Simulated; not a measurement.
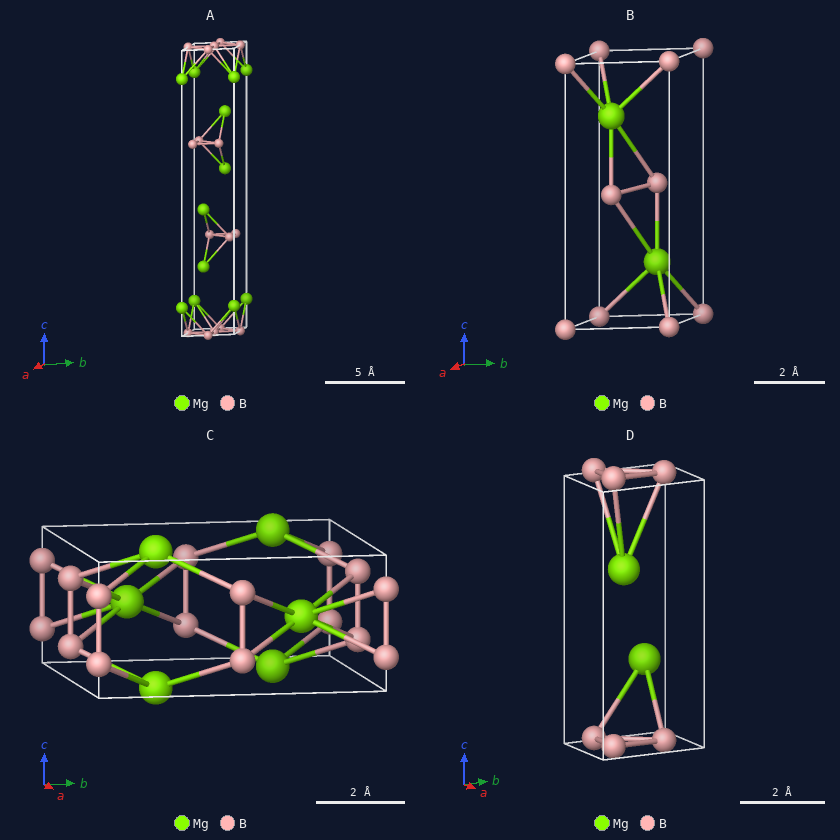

Four structures of Mg$_{2}$B$_{3}$, each relaxed to rest (conventional cells in solid outline, small ones repeated, each panel with its own scale). Method: DFT PBE, scalar-relativistic, plane waves, PAW, without spin polarisation.

**Name the structure in each panel.**

A: 15 atoms a cell on a rhombohedral (trigonal R) lattice, R-3m; B: 5 atoms a cell on a primitive hexagonal lattice, P-3m1; C: 10 atoms a cell on a primitive tetragonal lattice, P4_2/mcm; D: 5 atoms a cell on a primitive hexagonal lattice, P3m1.

**Rank them by energy, lowest first.**

A, then C (+26 meV/atom), D (+85 meV/atom) and B (+303 meV/atom), energies at zero smearing.

**Collect the results in a table.**

| panel | structure | E − E(lowest) (meV/atom) | volume (Å³/atom) | gap (eV) |
| --- | --- | --- | --- | --- |
| A | R-3m | 0 | 12.7 | metal |
| C | P4_2/mcm | 26 | 14.1 | metal |
| D | P3m1 | 85 | 13.3 | metal |
| B | P-3m1 | 303 | 12.1 | metal |

Some of these may be structure types tried for this composition rather than known phases, and the most stable form need not be among them. Gaps are taken on the k-mesh, the band path or extra points of each run.

Timing: 4 timed runs behind this (PBE cell relaxation; inputs of 5 to 10 atoms) took 57 s to 2.5 min of wall time each, on one thread of Arm Neoverse V2. Launch command: `dft run input.yaml --threads 1 --pin off --max-ram 2560MiB --backend cpu --events-out ev --progress --plain --runs-dir out`. The hosts were shared, so the times are rough. The program was a development build.
